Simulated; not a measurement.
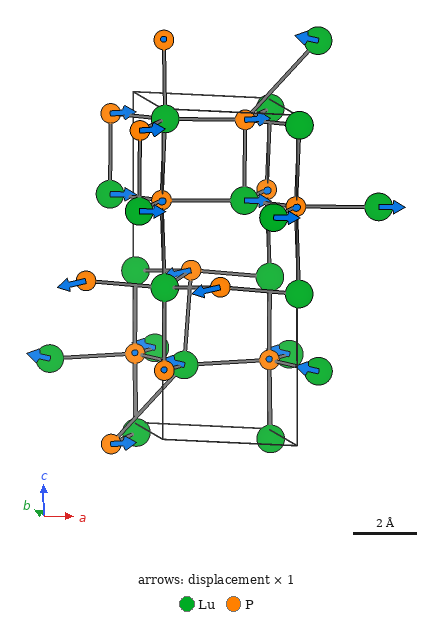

This is a relaxation of crystalline LuP (built on the 4H polytype type). The starting structure is drawn; blue arrows show the displacements (the part carried along by the change of the cell is left out), at their true length.

The picture is a ball-and-stick view of the cell of the calculation, seen slightly off an axis.

Case: shaken.

Level of theory: DFT, PBEsol, plane waves, PAW.

Input file:
```yaml
crystal:
  lattice:
    - [4.5388427527, -0.0245228602, -0.0221667707]
    - [-2.2906587962, 3.9824330845, 0.0145268042]
    - [-0.0515383799, 0.0092445877, 10.6661610814]
  atoms:
    - { symbol: Lu, position: [0.023075941, 0.0121765878, -0.0309263077] }
    - { symbol: Lu, position: [0.3066162478, 0.6777615849, 0.1961714686] }
    - { symbol: Lu, position: [0.0207486094, 0.0220948138, 0.4581616572] }
    - { symbol: Lu, position: [0.689022799, 0.3673057823, 0.7166409105] }
    - { symbol: P, position: [0.0081031878, -0.0172796207, 0.2091444381] }
    - { symbol: P, position: [0.3577682367, 0.6676662689, 0.4841167978] }
    - { symbol: P, position: [0.0036524879, 0.050155369, 0.7207068826] }
    - { symbol: P, position: [0.6853184594, 0.3204236916, 0.963300516] }
kpoints:
  mp_grid: { grid: [6, 6, 2] }
hamiltonian:
  xc: pbesol
scf:
  occupations: { method: fermi_dirac, width: 0.05 }
relax:
  f_tol: 0.01
  cell: {}
  max_steps: 120
```

Run as
```bash
dft run input.yaml --threads 4 --pin off --max-ram 4608MiB --backend cpu --events-out ev --progress --plain --runs-dir out
```

Describe the change and its energy.

Answer. Over 13 accepted moves (15 points after the start) the energy falls by 574 meV per atom. Largest force component: 2.3 eV/Å at the start, 0.00031 eV/Å at the end. The pressure goes from 1.61 to 0.00 GPa. The SCF was repeated twice at an unchanged geometry on a basis and grid sized afresh for the cell, which shifted the energy by 3.0 meV per atom at most. The largest move relative to the cell is that of P6, 0.97 Å roughly along [−2 −1 0]. Largest moves by element: P 0.97 Å, Lu 0.88 Å. Cell: a 4.539 → 3.850 Å (−15.2 %), b 4.594 → 5.444 Å (+18.5 %), c 10.666 → 10.887 Å (+2.1 %), α 89.6° → 90.0°, β 90.6° → 90.0°, γ 120.2° → 135.0°. Volume −16.1 %. Among the contacts that change: Lu1–P8 5.248 → 2.722 Å, Lu4–P7 5.158 → 2.722 Å, Lu2–P5 5.101 → 2.722 Å, Lu4–P6 3.627 → 2.722 Å. New bonds form, among them: Lu1–P8 (5.25 → 2.72 Å), Lu2–P5 (5.10 → 2.72 Å), Lu3–P6 (5.25 → 2.72 Å), Lu4–P6 (3.63 → 2.72 Å). Among the angles between lasting bonds that change: P6–Lu3–P6 119.1° → 180.0°, Lu3–P6–Lu3 119.1° → 180.0°, Lu1–P8–Lu1 119.9° → 180.0°. The space group (tolerance 0.01 Å) goes from P1 (No. 1) to Fm-3m (No. 225).

The PBEsol relaxation behind this (8 atoms in its input) took 5.6 min (wall time) on 4 threads of Arm Neoverse V1, with a peak memory of 0.76 GiB. The host was shared, and the program was a development build.
